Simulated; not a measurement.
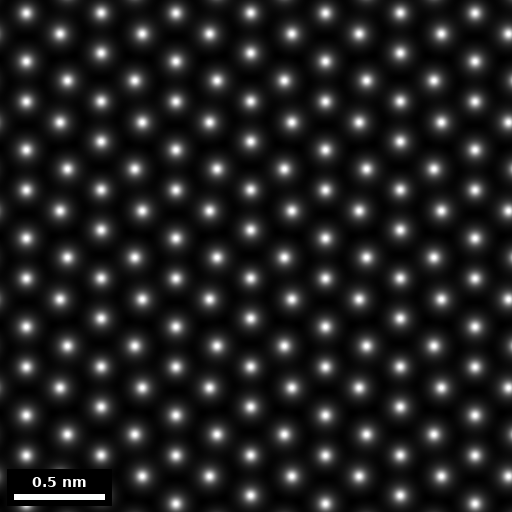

Projected-potential map of Zn$_{3}$Cu. Computed as the sum of neutral-atom potentials (tabulated electron scattering factors, B = 0.5 Å²) projected along the beam and smoothed by 0.25 Å; brighter is more positive. The display is stretched by a gamma of 0.7; percentages refer to the linear signal.

What two-dimensional lattice does the image show, and how large is its cell?

Answer. The pattern repeats on a rectangular net of 4.9 × 8.3 Å.

Which plane group does this projection have?

Answer. p2mg: mirror lines in one direction, glide lines across them, twofold points on the glide lines.

The crystal is Zn$_{3}$Cu (Cmcm, No. 63) seen along [100]. Atomic positions: the end point of a relaxation with the program, DFT PBE, scalar-relativistic, plane waves, PAW; the starting structure was generated, so it need not be a known form of this composition.

Time and hardware: the PBE cell relaxation behind this (8 atoms in its input) took 25 min (wall time) on one thread (processor not recorded). The program was a development build.
